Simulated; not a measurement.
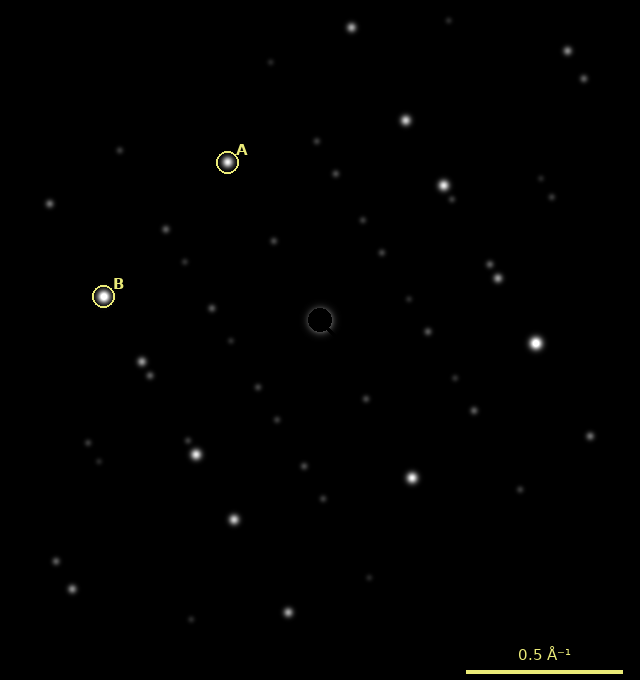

Kinematic zone-axis pattern, calculated for 100 keV electrons with B = 0.5 Å². Two individuals of a reflection twin are superposed (a geometric construction: whether this twin forms is not tested; the second individual is smaller and so fainter). Crystal: ZrPt3, space group P6_3/mmc (No. 194), a = 5.725 Å, c = 4.676 Å (hexagonal axes), zone axis [211]. Structure: the geometry relaxed with DFT PBE, scalar-relativistic, plane waves, PAW; the starting structure was generated, so it need not be a known form of this composition.

In the first individual spot A is 0 -2 2 and spot B is 2 -4 0.

**Find the twin plane.**

(01-1). The spot positions of the combined pattern are mirror-symmetric about the row through 0 2 -2 (d = 1.701 Å), which both individuals share, while a single individual has only symmetry 2mm without that mirror line. Friedel's law adds a mirror line at right angles, along which no low-index reflection lies.

**Which other reflections coincide?**

Within the frame only the reflections of the common row coincide.

Timing: the PBE cell relaxation behind this (8 atoms in its input) took 4 min on one thread of Arm Neoverse V1, with a peak memory of 0.89 GiB. The command was `dft run input.yaml --threads 1 --pin off --max-ram 2560MiB --backend cpu --events-out ev --progress --plain --runs-dir out`. The host was shared, so the time is rough. The program was a development build.
